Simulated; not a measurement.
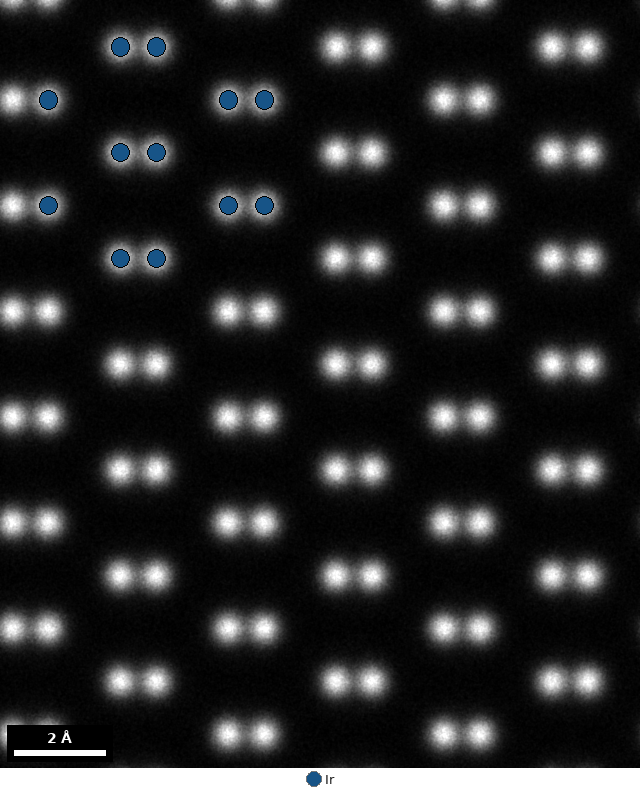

Dark-field STEM-like image of Ir (P6_3/mmc, No. 194) along [101]. Simulation: incoherent imaging, intensity Z^1.7 per atom, probe width 0.50 Å, thin sample. The probe carries 25 % of its weight in a tail 2.5 times as wide. Shot noise was added. Atomic positions: coordinates from a relaxation at fixed volume with the program, DFT HSE06, scalar-relativistic, plane waves, PAW; the starting structure was generated, so it need not be a known form of this composition.

Coloured dots in one corner mark the columns of the model.

Q: What can be read from this image?

A: The columns repeat on a centred rectangular net of 2.31 × 4.72 Å (plane group c2mm). All columns are alike (Ir). The shortest distance between visible columns is 0.79 Å in projection. Along the beam the structure repeats every 5.15 Å (by the cell; the image doesn't show it).

Cost: the HSE06 fixed-volume relaxation behind this (2 atoms in its input) needed 28 s of wall time on 4 threads (processor not recorded). The program was a development build.
